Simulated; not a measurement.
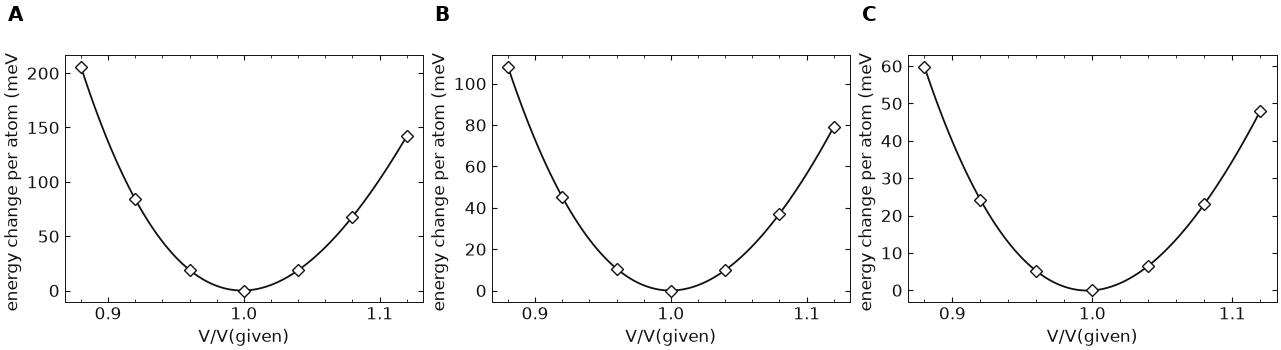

Each panel shows the energy change per atom against V/V(given) for one of these solids: Lu, Fm-3m (No. 225), 30.2 Å³/atom; Mo, P6_3/mmc (No. 194), 16.2 Å³/atom; Zr, Fm-3m (No. 225), 23.6 Å³/atom.

Computed with an electronic-structure code: plane-wave DFT, scalar-relativistic PAW made under PBE with cores redone for the functional, no dispersion; the given relaxed cell is scaled uniformly, energy at zero smearing counts from the unscaled cell, pressure at the given Fermi-Dirac smearing is positive in compression. Level: revPBE, no spin polarisation.

Match the panels to the solids.

A is Mo (energy change per atom from 0 meV to 206 meV, V0 16.23 Å³/atom, B0 232 GPa); B is Zr (energy change per atom from 0 meV to 108 meV, V0 23.63 Å³/atom, B0 86.5 GPa); C is Lu (energy change per atom from 0.00 meV to 59.86 meV, V0 30.08 Å³/atom, B0 39.3 GPa).

Time and hardware: 21 timed runs behind this (revPBE equation of state) took 0.71 to 6.3 s of wall time each (median 1.8 s), on 2 threads (processor not recorded). The program was a development build.
